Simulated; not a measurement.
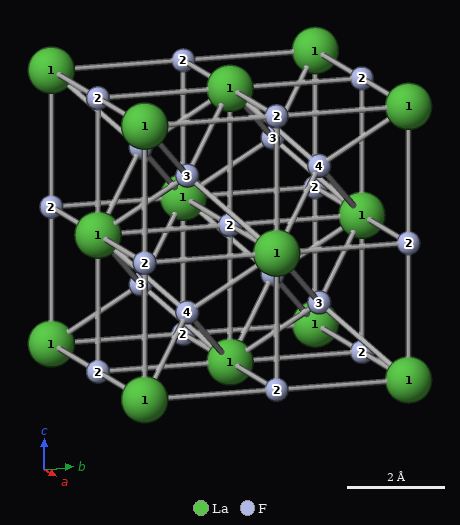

The starting point is solid LaF3 (built on the BiF3 type). Style: ball-and-stick. Shown: the conventional cell (4 times the calculation's cell), slightly off an axis. Lengths and directions refer to the drawn axes.

Level of theory: DFT PBEsol, scalar-relativistic, plane waves, PAW. Set-up: plane-wave cutoff 420 eV; k-point mesh 10 × 10 × 10; occupations gaussian; smearing width 0.05 eV; no spin polarisation.

The variant: The cell is strained by −2.0 % along b and none across it (volume −2.0 %), the atoms keeping their fractional coordinates. No relaxation follows.

Input file:
```yaml
crystal:
  lattice:
    - [0.0, 2.8293356476, 2.8870771914]
    - [2.8870771914, 0.0, 2.8870771914]
    - [2.8870771914, 2.8293356476, 0.0]
  atoms:
    - { symbol: La, position: [0.0, 0.0, 0.0] }
    - { symbol: F, position: [0.5, 0.5, 0.5] }
    - { symbol: F, position: [0.25, 0.25, 0.25] }
    - { symbol: F, position: [0.75, 0.75, 0.75] }
basis:
  ecutwfc: 420
  ecutrho_ratio: 4
kpoints:
  mp_grid: { grid: [10, 10, 10] }
hamiltonian:
  xc: pbesol
scf:
  occupations: { method: gaussian, width: 0.05 }
output:
  forces: true
  stress: true
  eigenvalues: true
```

Q: What is the effect?

A: Energy change: +2.0 meV per atom. The pressure goes from 0.0 to 2.9 GPa. The principal stresses (compression positive) are 2.7 GPa along b and 3.0 GPa across it. All forces vanish by symmetry. Some distances before and after: F–La 2.887 → 2.829 to 2.887 Å, F–La 2.500 → 2.484 Å. The space group (tolerance 0.01 Å) goes from Fm-3m (No. 225) to I4/mmm (No. 139).

Drawn alike, the variant:

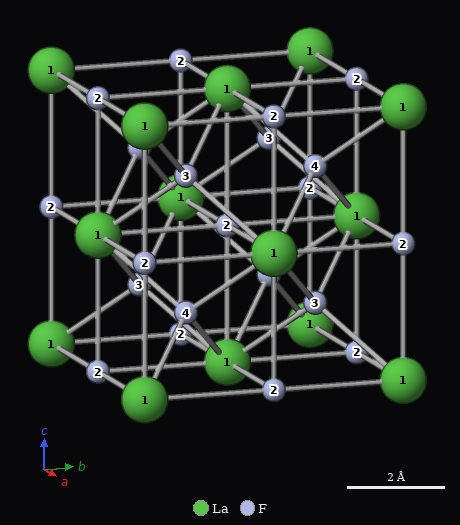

Wall-clock times with 4 atoms in the input: PBEsol single point, 3.1 s; PBEsol elastic-constant run, 42 s. They ran on 4 threads (processor not recorded). This isn't a like-for-like benchmark. The program was a development build.
